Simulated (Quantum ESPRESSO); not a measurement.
# Run report: Ti2AlC, projected density-of-states run (part 1 of 4)

The run: projected density-of-states run of Ti2AlC (P6₃/mmc, 8 atoms in the cell). Method and program: Kohn-Sham DFT of a periodic cell, PBEsol, SSSP 1.3 efficiency PBE, no spin polarisation (Quantum ESPRESSO 7.5).

The structure was built on a prototype by a generator; it need not be a known phase.

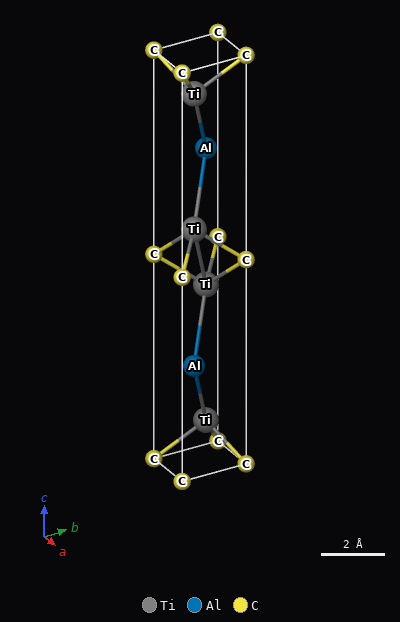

Fig. 1: The input geometry (ball-and-stick view of the cell of the calculation, seen slightly off an axis).

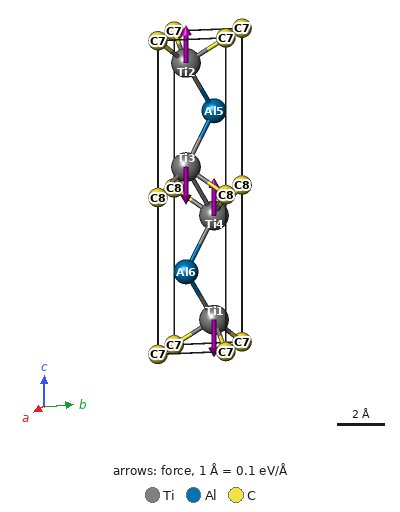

Fig. 2: Forces on the atoms as pink arrows (ball-and-stick view of the cell of the calculation, seen slightly off an axis; atoms are numbered from 1 in the order of the input). The largest act on all 4 Ti atoms (0.16 eV/Å). The geometry is not a stationary point of this energy.

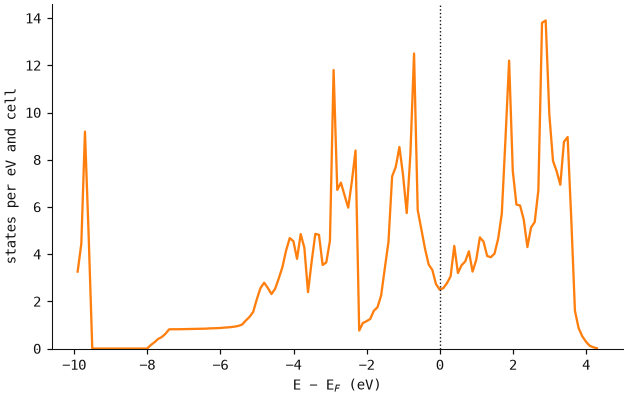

Fig. 3: Density of states from the levels on the mesh of the run, whose fine structure reflects that mesh, with energies from the Fermi level of the run. At the top of the window the curve may fall because the computed bands end.

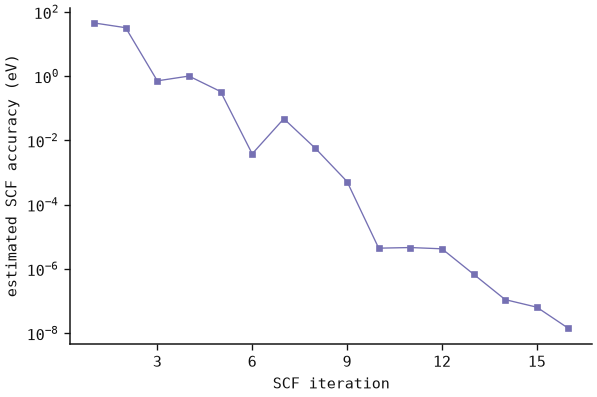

Fig. 4: Convergence of the self-consistent field: estimated SCF accuracy against the iteration. The field takes 16 iterations in all.

The input that produced these results follows, with the program's output.

Input file
```
&CONTROL
  calculation = 'scf'
  prefix = 'pwscf'
  outdir = './tmp'
  pseudo_dir = './pseudo'
  tprnfor = .true.
  tstress = .true.
  disk_io = 'low'
/
&SYSTEM
  ibrav = 0
  celldm(1) = 8
  nat = 8
  ntyp = 3
  ecutwfc = 55
  ecutrho = 440
  nbnd = 42
  input_dft = 'pbesol'
  occupations = 'smearing'
  smearing = 'mv'
  degauss = 0.00734986
/
&ELECTRONS
  conv_thr = 1.6d-09
  electron_maxstep = 120
  mixing_beta = 0.5
/
ATOMIC_SPECIES
Ti    47.8670 ti_pbe_v1.4.uspp.F.UPF
Al    26.9815 Al.pbe-n-kjpaw_psl.1.0.0.UPF
C     12.0110 C.pbe-n-kjpaw_psl.1.0.0.UPF
CELL_PARAMETERS alat
  0.7180959273578   0.0000000000000   0.0000000000000
 -0.3590479636789   0.6218893154449   0.0000000000000
  0.0000000000000   0.0000000000000   3.2101722542080
ATOMIC_POSITIONS crystal
Ti     0.3333333333    0.6666666667    0.0840000000
Ti     0.6666666667    0.3333333333    0.9160000000
Ti     0.6666666667    0.3333333333    0.5840000000
Ti     0.3333333333    0.6666666667    0.4160000000
Al     0.3333333333    0.6666666667    0.7500000000
Al     0.6666666667    0.3333333333    0.2500000000
C      0.0000000000    0.0000000000    0.0000000000
C      0.0000000000    0.0000000000    0.5000000000
K_POINTS automatic
16 16 4 0 0 0
```

File nscf.in
```
&CONTROL
  calculation = 'nscf'
  prefix = 'pwscf'
  outdir = './tmp'
  pseudo_dir = './pseudo'
  disk_io = 'low'
/
&SYSTEM
  ibrav = 0
  celldm(1) = 8
  nat = 8
  ntyp = 3
  ecutwfc = 55
  ecutrho = 440
  nbnd = 42
  input_dft = 'pbesol'
  occupations = 'tetrahedra_opt'
/
&ELECTRONS
  conv_thr = 1d-08
  electron_maxstep = 120
  mixing_beta = 0.5
  startingwfc = 'random'
/
ATOMIC_SPECIES
Ti    47.8670 ti_pbe_v1.4.uspp.F.UPF
Al    26.9815 Al.pbe-n-kjpaw_psl.1.0.0.UPF
C     12.0110 C.pbe-n-kjpaw_psl.1.0.0.UPF
CELL_PARAMETERS alat
  0.7180959273578   0.0000000000000   0.0000000000000
 -0.3590479636789   0.6218893154449   0.0000000000000
  0.0000000000000   0.0000000000000   3.2101722542080
ATOMIC_POSITIONS crystal
Ti     0.3333333333    0.6666666667    0.0840000000
Ti     0.6666666667    0.3333333333    0.9160000000
Ti     0.6666666667    0.3333333333    0.5840000000
Ti     0.3333333333    0.6666666667    0.4160000000
Al     0.3333333333    0.6666666667    0.7500000000
Al     0.6666666667    0.3333333333    0.2500000000
C      0.0000000000    0.0000000000    0.0000000000
C      0.0000000000    0.0000000000    0.5000000000
K_POINTS automatic
24 24 6 0 0 0
```

File projwfc.in
```
&PROJWFC
  prefix = 'pwscf'
  outdir = './tmp'
  filpdos = 'p'
  Emin = -3
  Emax = 22
  DeltaE = 0.05
/
```

Launched with:
```bash
OMP_NUM_THREADS=1 mpirun -n 4 pw.x -nk 4 -in pw.in > pw.out
OMP_NUM_THREADS=1 mpirun -n 4 pw.x -nk 4 -in nscf.in > nscf.out
OMP_NUM_THREADS=1 mpirun -n 1 projwfc.x -in projwfc.in > projwfc.out
```

What the program printed
```
This program is part of the open-source Quantum ESPRESSO suite
     for quantum simulation of materials; please cite
         "P. Giannozzi et al., J. Phys.:Condens. Matter 21 395502 (2009);
         "P. Giannozzi et al., J. Phys.:Condens. Matter 29 465901 (2017);
         "P. Giannozzi et al., J. Chem. Phys. 152 154105 (2020);
          URL
     in publications or presentations arising from this work. More details at

     file Al.pbe-n-kjpaw_psl.1.0.0.UPF: wavefunction(s)  3S 3P renormalized
     file C.pbe-n-kjpaw_psl.1.0.0.UPF: wavefunction(s)  2S 2P renormalized

     IMPORTANT: XC functional enforced from input :
     Exchange-correlation= PBESOL
                           (   1   4  10   8   0   0   0)
     Any further DFT definition will be discarded
     Please, verify this is what you really want

     Message from routine setup:
     using ibrav=0 with symmetry is DISCOURAGED, use correct ibrav instead

     K-points division:     npool     =       4
     Subspace diagonalization in iterative solution of the eigenvalue problem:
     a serial algorithm will be used

     G-vector sticks info
     --------------------
     sticks:   dense  smooth     PW     G-vecs:    dense   smooth      PW
     Sum        1003     499    151               114345    40507    6637

     Using Slab Decomposition

     bravais-lattice index     =            0
     lattice parameter (alat)  =       8.0000  a.u.
     unit-cell volume          =     733.9963 (a.u.)^3
     number of atoms/cell      =            8
     number of atomic types    =            3
     number of electrons       =        62.00
     number of Kohn-Sham states=           42
     kinetic-energy cutoff     =      55.0000  Ry
     charge density cutoff     =     440.0000  Ry
     scf convergence threshold =      1.6E-09
     mixing beta               =       0.5000
     number of iterations used =            8  plain     mixing
     Exchange-correlation= PBESOL
                           (   1   4  10   8   0   0   0)

     celldm(1)=   8.000000  celldm(2)=   0.000000  celldm(3)=   0.000000
     celldm(4)=   0.000000  celldm(5)=   0.000000  celldm(6)=   0.000000

     crystal axes: (cart. coord. in units of alat)
               a(1) = (   0.718096   0.000000   0.000000 )
               a(2) = (  -0.359048   0.621889   0.000000 )
               a(3) = (   0.000000   0.000000   3.210172 )

     reciprocal axes: (cart. coord. in units 2 pi/alat)
               b(1) = (  1.392572  0.804002 -0.000000 )
               b(2) = (  0.000000  1.608003  0.000000 )
               b(3) = (  0.000000 -0.000000  0.311510 )

     PseudoPot. # 1 for Ti read from file:
     ti_pbe_v1.4.uspp.F.UPF
     Pseudo is Ultrasoft + core correction, Zval = 12.0
     Generated by new atomic code, or converted to UPF format
     Using radial grid of  851 points,  6 beta functions with:
                l(1) =   0
                l(2) =   0
                l(3) =   1
                l(4) =   1
                l(5) =   2
                l(6) =   2
     Q(r) pseudized with  6 coefficients,  rinner =    1.000   1.000   1.000
                                                       1.000   1.000

     PseudoPot. # 2 for Al read from file:
     Al.pbe-n-kjpaw_psl.1.0.0.UPF
     Pseudo is Projector augmented-wave + core cor, Zval =  3.0
     Generated using "atomic" code by A. Dal Corso  v.5.1
     Shape of augmentation charge: PSQ
     Using radial grid of 1135 points,  6 beta functions with:
                l(1) =   0
                l(2) =   0
                l(3) =   1
                l(4) =   1
                l(5) =   2
                l(6) =   2
     Q(r) pseudized with 0 coefficients

     PseudoPot. # 3 for C  read from file:
     C.pbe-n-kjpaw_psl.1.0.0.UPF
     Pseudo is Projector augmented-wave + core cor, Zval =  4.0
     Generated using "atomic" code by A. Dal Corso  v.5.1
     Shape of augmentation charge: PSQ
     Using radial grid of 1073 points,  4 beta functions with:
                l(1) =   0
                l(2) =   0
                l(3) =   1
                l(4) =   1
     Q(r) pseudized with 0 coefficients

     atomic species   valence    mass     pseudopotential
     Ti               12.00    47.86700     Ti( 1.00)
     Al                3.00    26.98150     Al( 1.00)
     C                 4.00    12.01100     C ( 1.00)

     24 Sym. Ops., with inversion, found (12 have fractional translation)

   Cartesian axes

     site n.     atom                  positions (alat units)
         1        Ti     tau(   1) = (  -0.0000000   0.4145929   0.2696545  )
         2        Ti     tau(   2) = (   0.3590480   0.2072964   2.9405178  )
         3        Ti     tau(   3) = (   0.3590480   0.2072964   1.8747406  )
         4        Ti     tau(   4) = (  -0.0000000   0.4145929   1.3354317  )
         5        Al     tau(   5) = (  -0.0000000   0.4145929   2.4076292  )
         6        Al     tau(   6) = (   0.3590480   0.2072964   0.8025431  )
         7        C      tau(   7) = (   0.0000000   0.0000000   0.0000000  )
         8        C      tau(   8) = (   0.0000000   0.0000000   1.6050861  )

     number of k points=    90  Marzari-Vanderbilt smearing, width (Ry)=  0.0073
                       cart. coord. in units 2pi/alat
        k(    1) = (   0.0000000   0.0000000   0.0000000), wk =   0.0019531
        k(    2) = (   0.0000000   0.0000000   0.0778774), wk =   0.0039062
        k(    3) = (   0.0000000   0.0000000  -0.1557549), wk =   0.0019531
        k(    4) = (   0.0000000   0.1005002   0.0000000), wk =   0.0117188
        k(    5) = (   0.0000000   0.1005002   0.0778774), wk =   0.0234375
        k(    6) = (   0.0000000   0.1005002  -0.1557549), wk =   0.0117188
        k(    7) = (   0.0000000   0.2010004   0.0000000), wk =   0.0117188
        k(    8) = (   0.0000000   0.2010004   0.0778774), wk =   0.0234375
        k(    9) = (   0.0000000   0.2010004  -0.1557549), wk =   0.0117188
        k(   10) = (   0.0000000   0.3015006   0.0000000), wk =   0.0117188
        k(   11) = (   0.0000000   0.3015006   0.0778774), wk =   0.0234375
        k(   12) = (   0.0000000   0.3015006  -0.1557549), wk =   0.0117188
        k(   13) = (   0.0000000   0.4020008   0.0000000), wk =   0.0117188
        k(   14) = (   0.0000000   0.4020008   0.0778774), wk =   0.0234375
        k(   15) = (   0.0000000   0.4020008  -0.1557549), wk =   0.0117188
        k(   16) = (   0.0000000   0.5025010   0.0000000), wk =   0.0117188
        k(   17) = (   0.0000000   0.5025010   0.0778774), wk =   0.0234375
        k(   18) = (   0.0000000   0.5025010  -0.1557549), wk =   0.0117188
        k(   19) = (   0.0000000   0.6030012   0.0000000), wk =   0.0117188
        k(   20) = (   0.0000000   0.6030012   0.0778774), wk =   0.0234375
        k(   21) = (   0.0000000   0.6030012  -0.1557549), wk =   0.0117188
        k(   22) = (   0.0000000   0.7035014   0.0000000), wk =   0.0117188
        k(   23) = (   0.0000000   0.7035014   0.0778774), wk =   0.0234375
        k(   24) = (   0.0000000   0.7035014  -0.1557549), wk =   0.0117188
        k(   25) = (   0.0000000  -0.8040016   0.0000000), wk =   0.0058594
        k(   26) = (   0.0000000  -0.8040016   0.0778774), wk =   0.0117188
        k(   27) = (   0.0000000  -0.8040016  -0.1557549), wk =   0.0058594
        k(   28) = (   0.0870357   0.1507503   0.0000000), wk =   0.0117188
        k(   29) = (   0.0870357   0.1507503   0.0778774), wk =   0.0234375
        k(   30) = (   0.0870357   0.1507503  -0.1557549), wk =   0.0117188
        k(   31) = (   0.0870357   0.2512505   0.0000000), wk =   0.0234375
        k(   32) = (   0.0870357   0.2512505   0.0778774), wk =   0.0468750
        k(   33) = (   0.0870357   0.2512505  -0.1557549), wk =   0.0234375
        k(   34) = (   0.0870357   0.3517507   0.0000000), wk =   0.0234375
        k(   35) = (   0.0870357   0.3517507   0.0778774), wk =   0.0468750
        k(   36) = (   0.0870357   0.3517507  -0.1557549), wk =   0.0234375
        k(   37) = (   0.0870357   0.4522509   0.0000000), wk =   0.0234375
        k(   38) = (   0.0870357   0.4522509   0.0778774), wk =   0.0468750
        k(   39) = (   0.0870357   0.4522509  -0.1557549), wk =   0.0234375
        k(   40) = (   0.0870357   0.5527511   0.0000000), wk =   0.0234375
        k(   41) = (   0.0870357   0.5527511   0.0778774), wk =   0.0468750
        k(   42) = (   0.0870357   0.5527511  -0.1557549), wk =   0.0234375
        k(   43) = (   0.0870357   0.6532513   0.0000000), wk =   0.0234375
        k(   44) = (   0.0870357   0.6532513   0.0778774), wk =   0.0468750
        k(   45) = (   0.0870357   0.6532513  -0.1557549), wk =   0.0234375
        k(   46) = (   0.0870357   0.7537515   0.0000000), wk =   0.0234375
        k(   47) = (   0.0870357   0.7537515   0.0778774), wk =   0.0468750
        k(   48) = (   0.0870357   0.7537515  -0.1557549), wk =   0.0234375
        k(   49) = (   0.1740715   0.3015006   0.0000000), wk =   0.0117188
        k(   50) = (   0.1740715   0.3015006   0.0778774), wk =   0.0234375
        k(   51) = (   0.1740715   0.3015006  -0.1557549), wk =   0.0117188
        k(   52) = (   0.1740715   0.4020008   0.0000000), wk =   0.0234375
        k(   53) = (   0.1740715   0.4020008   0.0778774), wk =   0.0468750
        k(   54) = (   0.1740715   0.4020008  -0.1557549), wk =   0.0234375
        k(   55) = (   0.1740715   0.5025010   0.0000000), wk =   0.0234375
        k(   56) = (   0.1740715   0.5025010   0.0778774), wk =   0.0468750
        k(   57) = (   0.1740715   0.5025010  -0.1557549), wk =   0.0234375
        k(   58) = (   0.1740715   0.6030012   0.0000000), wk =   0.0234375
        k(   59) = (   0.1740715   0.6030012   0.0778774), wk =   0.0468750
        k(   60) = (   0.1740715   0.6030012  -0.1557549), wk =   0.0234375
        k(   61) = (   0.1740715   0.7035014   0.0000000), wk =   0.0234375
        k(   62) = (   0.1740715   0.7035014   0.0778774), wk =   0.0468750
        k(   63) = (   0.1740715   0.7035014  -0.1557549), wk =   0.0234375
        k(   64) = (   0.1740715   0.8040016   0.0000000), wk =   0.0117188
        k(   65) = (   0.1740715   0.8040016   0.0778774), wk =   0.0234375
        k(   66) = (   0.1740715   0.8040016  -0.1557549), wk =   0.0117188
        k(   67) = (   0.2611072   0.4522509   0.0000000), wk =   0.0117188
        k(   68) = (   0.2611072   0.4522509   0.0778774), wk =   0.0234375
        k(   69) = (   0.2611072   0.4522509  -0.1557549), wk =   0.0117188
        k(   70) = (   0.2611072   0.5527511   0.0000000), wk =   0.0234375
        k(   71) = (   0.2611072   0.5527511   0.0778774), wk =   0.0468750
        k(   72) = (   0.2611072   0.5527511  -0.1557549), wk =   0.0234375
        k(   73) = (   0.2611072   0.6532513   0.0000000), wk =   0.0234375
        k(   74) = (   0.2611072   0.6532513   0.0778774), wk =   0.0468750
        k(   75) = (   0.2611072   0.6532513  -0.1557549), wk =   0.0234375
        k(   76) = (   0.2611072   0.7537515   0.0000000), wk =   0.0234375
        k(   77) = (   0.2611072   0.7537515   0.0778774), wk =   0.0468750
        k(   78) = (   0.2611072   0.7537515  -0.1557549), wk =   0.0234375
        k(   79) = (   0.3481429   0.6030012   0.0000000), wk =   0.0117188
        k(   80) = (   0.3481429   0.6030012   0.0778774), wk =   0.0234375
        k(   81) = (   0.3481429   0.6030012  -0.1557549), wk =   0.0117188
        k(   82) = (   0.3481429   0.7035014   0.0000000), wk =   0.0234375
        k(   83) = (   0.3481429   0.7035014   0.0778774), wk =   0.0468750
        k(   84) = (   0.3481429   0.7035014  -0.1557549), wk =   0.0234375
        k(   85) = (   0.3481429   0.8040016   0.0000000), wk =   0.0117188
        k(   86) = (   0.3481429   0.8040016   0.0778774), wk =   0.0234375
        k(   87) = (   0.3481429   0.8040016  -0.1557549), wk =   0.0117188
        k(   88) = (   0.4351786   0.7537515   0.0000000), wk =   0.0117188
        k(   89) = (   0.4351786   0.7537515   0.0778774), wk =   0.0234375
        k(   90) = (   0.4351786   0.7537515  -0.1557549), wk =   0.0117188

     Dense  grid:   114345 G-vectors     FFT dimensions: (  40,  40, 180)

     Smooth grid:    40507 G-vectors     FFT dimensions: (  27,  27, 128)

     Check: negative core charge=   -0.000003

     Initial potential from superposition of free atoms
```

Run time: the Quantum ESPRESSO run behind this (8 atoms in its input) needed 26 min of wall time on 4 MPI ranks of AMD EPYC 7571. The host was shared with other jobs.
